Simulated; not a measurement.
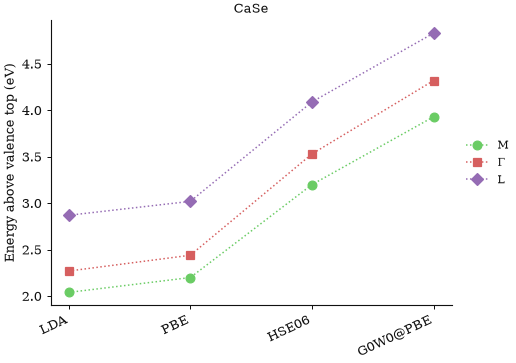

Lowest conduction level at each named k point, counted from the valence-band top at Γ, by several methods on one cell of NiAs-type CaSe, space group P6_3/mmc (No. 194), 4 atoms in the cell, relaxed with r2SCAN; a = 4.132 Å, c = 7.163 Å (hexagonal axes). All runs are without spin-orbit coupling and carry no moments.

| method | program | M (eV) | Γ (eV) | L (eV) |
| --- | --- | --- | --- | --- |
| LDA | unnamed code | 2.04 | 2.27 | 2.87 |
| PBE | unnamed code | 2.20 | 2.44 | 3.02 |
| HSE06 | unnamed code | 3.20 | 3.53 | 4.09 |
| G0W0@PBE | unnamed code | 3.93 | 4.32 | 4.83 |

Estimate the G0W0@LDA values. It was run as: LDA, built-in PAW set, 6×6×2 k mesh, 420 eV cutoff, fixed occupations, G0W0 with empty bands 398, screening cutoff 140 eV and frequency treatment contour deformation.

Answer. It starts from LDA, whose row gives 2.04 eV at M. G0W0@LDA gives 3.84 eV at M, 4.21 eV at Γ and 4.74 eV at L, which is +1.80 eV from LDA at M.

Does G0W0@LDA shift these levels rigidly from LDA?

Answer. The shifts are +1.80 eV at M, +1.94 eV at Γ and +1.87 eV at L, and at points that aren't plotted +1.86 eV (A): over the named points that both runs hold, a spread of 0.14 eV on a mean of 1.87 eV, so one shift describes them well. Over all 8 corrected points, named or not, the shifts from that run's own start go from +1.80 to +2.03 eV.

How do the methods rank at M?

Answer. From low to high: LDA 2.04, PBE 2.20, HSE06 3.20, G0W0@LDA 3.84, G0W0@PBE 3.93 eV. Too close to rank are G0W0@LDA against G0W0@PBE (different GW settings).

Settings. LDA: built-in PAW set, 12×12×4 k mesh, 420 eV cutoff, fixed occupations. PBE: built-in PAW set, 12×12×4 k mesh, 420 eV cutoff, Fermi-Dirac smearing of 0.02 eV. HSE06: built-in PAW set, 6×6×4 k mesh, 420 eV cutoff, fixed occupations. G0W0@PBE: PBE, built-in PAW set, 6×6×2 k mesh, 420 eV cutoff, fixed occupations, G0W0 with empty bands 316, screening cutoff 120 eV and frequency treatment contour deformation.

These are five of the 10 methods that were run on this cell. Spin-orbit coupling is left out, which matters for Se. The usual form of CaSe is rocksalt. LDA, HSE06 and G0W0@LDA: the PAW data sets were made with another functional. LDA, GGA and most meta-GGA functionals understate gaps. G0W0@LDA and G0W0@PBE: the k mesh is coarse, so the values aren't converged. The GW runs differ in bands or cutoffs. The GW values are at finite bands, cutoffs and mesh, short of the basis limit.

Timing: 5 timed runs behind this (inputs of 4 atoms) took 5.6 s to 3.8 min of wall time each (median 2.7 min), on 2 threads of Arm Neoverse V1 or Intel Xeon 6975P-C (Granite Rapids). Of these: LDA single point, 5.6 s; PBE band structure, 8.5 s; HSE06 single point, 2.7 min. Launch command of the longest: `dft run input.yaml --threads 2 --pin off --max-ram 2211MiB --backend cpu --events-out ev --progress --plain --runs-dir out`. The times give a sense of scale, and aren't a controlled comparison. The hosts were shared, and the program was a development build.
